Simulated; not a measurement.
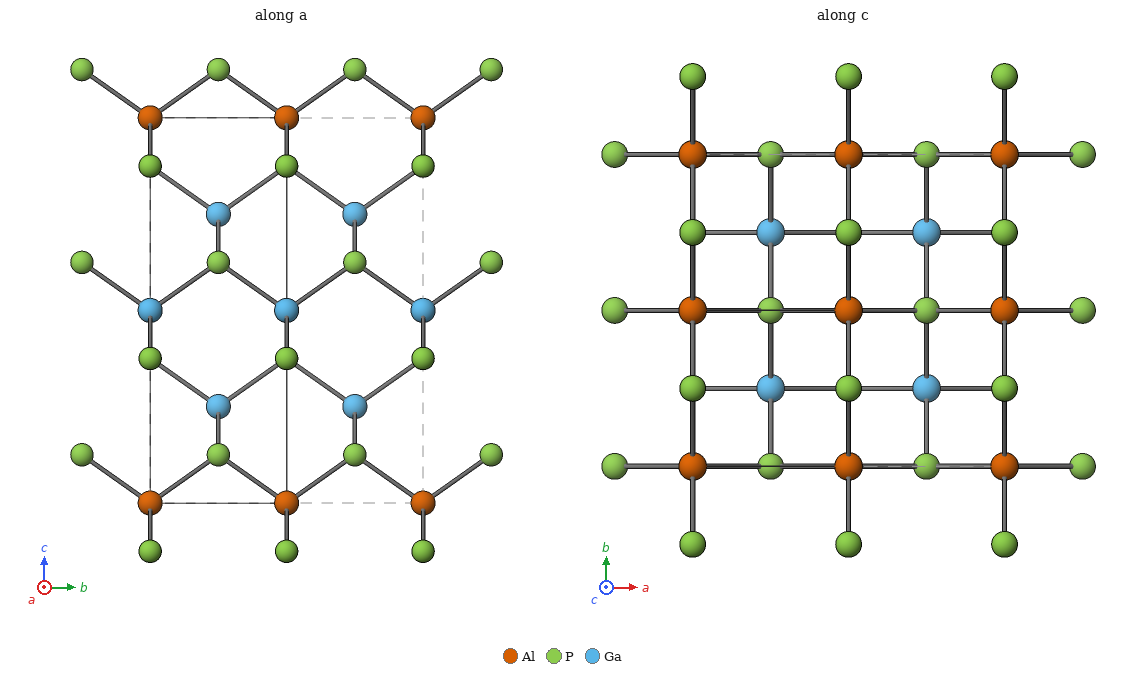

The figure gives a ball-and-stick picture of the atoms, viewed along the a axis and along the c axis. The drawing covers 2×2×1 cells, and the solid lines enclose one conventional unit cell. Some atoms of the next cells are drawn as well.

AlGa₃P₄, space group P-4m2 (No. 115), a = 3.86 Å, b = 3.86 Å, c = 10.90 Å, α = 90.00°, β = 90.00°, γ = 90.00°.

Setup: unnamed code, difference of finished runs, DFT, PBE, plane waves, PAW; wavefunction cutoff 420 eV.

Is it conducting or gapped at this level?

A semiconductor at this level, with a gap of 1.60 eV.

The structure comes from a structure type filled with these elements by a generator (whether the compound takes this form wasn't checked). Earlier steps of the study may have refined or changed the cell and positions. It was run through an electronic-structure code as a DFT input.
